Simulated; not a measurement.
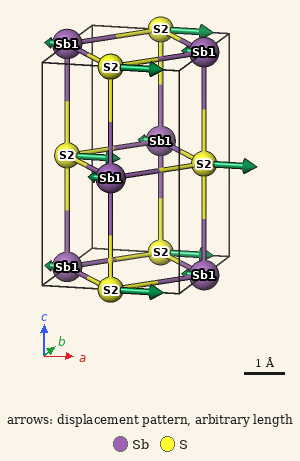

One vibrational mode of solid SbS (a generated structure) at the zone centre. Displacements are drawn as green arrows; their common scale and sign are arbitrary. The picture is a ball-and-stick view of the conventional cell (2 times the calculation's cell), seen slightly off an axis. Lengths and directions refer to the drawn axes.

Theory: DFT PBE, scalar-relativistic, plane waves, PAW.

Input file:
```yaml
crystal:
  lattice:
    - [-1.7890152621, 2.2903064865, 2.8665410857]
    - [1.7890152621, -2.2903064865, 2.8665410857]
    - [1.7890152621, 2.2903064865, -2.8665410857]
  atoms:
    - { symbol: Sb, position: [0.5, 0.0, 0.5] }
    - { symbol: S, position: [0.0, 0.5, 0.5] }
basis:
  ecutwfc: 420
kpoints:
  mp_grid: { grid: [20, 20, 20] }
hamiltonian:
  xc: pbe
scf:
  occupations: { method: fermi_dirac, width: 0.15 }
output:
  eigenvalues: true
phonons:
  method: dfpt
  eigenvectors: true
```

Run as
```bash
dft run input.yaml --threads 1 --pin off --max-ram 2560MiB --backend cpu --events-out ev --progress --plain --runs-dir out
```

The frequencies depend somewhat on the k-mesh and the smearing.

> What mode is this, and where does it lie in the spectrum?

This is the B₃u mode at 2.32 THz, the lowest optical level, infrared-active by symmetry. The S sublattice moves against the Sb sublattice, along a; the kinetic energy is shared as S 79 %, Sb 21 %. In this calculation the crystal has no gap, so free carriers would screen its infrared response.

Time and hardware: the PBE phonon run behind this needed 18 min of wall time on one thread of AMD EPYC (Zen 3), with a peak memory of 1.9 GiB. The host was shared, and the program was a development build.
